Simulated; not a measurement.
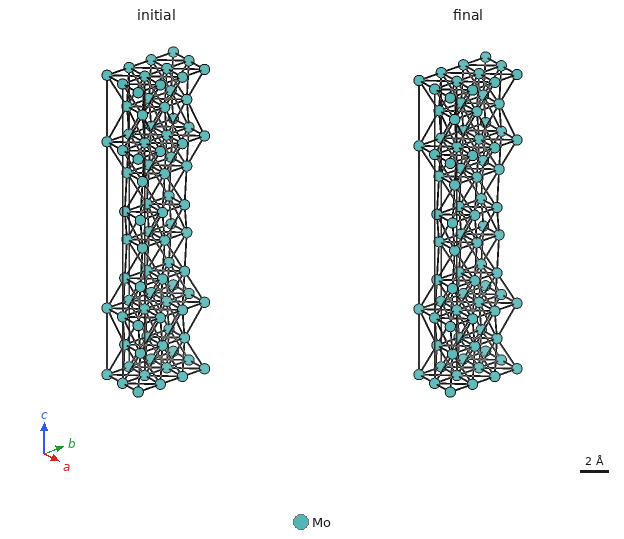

The structure of a crystal of Mo (built on the samarium (9R)_166 type) (coarse preliminary run) before (left) and after (right) a relaxation, at one scale.

Style: ball-and-stick. Shown: the conventional cell (3 times the calculation's cell), repeated 2 × 3 × 1 with one cell outlined, from a free direction. Lengths and directions refer to the drawn axes.

Case: samarium (9R) type (R-3m, No. 166).

These are results of DFT r2SCAN, scalar-relativistic, plane waves, PAW, not measurements. Settings: plane-wave cutoff 500 eV; k-point mesh 9 × 9 × 9; occupations gaussian; smearing width 0.1 eV; no spin polarisation; cell and atoms relaxed; force threshold 0.04 eV/Å; at most 70 steps.

Describe what moved and what it gained.

The largest moves relative to the cell, 0.009 Å, are those of Mo atoms. Cell: a = b 2.733 → 2.746 Å (+0.5 %), c 22.323 → 21.939 Å (−1.7 %). Volume −0.8 %. Some distances before and after: Mo–Mo 2.943 → 2.903 Å, Mo–Mo 2.934 → 2.917 Å, Mo–Mo 2.733 → 2.746 Å. The space group stays R-3m (No. 166). The energy falls by 5.3 meV per atom in 2 accepted moves (4 points after the start). Largest force component: 0.14 eV/Å at the start, 0.0046 eV/Å at the end. Pressure: −1.23 GPa at the start and 0.00 GPa at the end. The line search rejected the trial step at point 1 of the run, counted from 0. The SCF was repeated once at an unchanged geometry on a basis and grid sized afresh for the cell, which shifted the energy by 0.1 meV per atom at most. The run took about 60 core-seconds on a shared host.
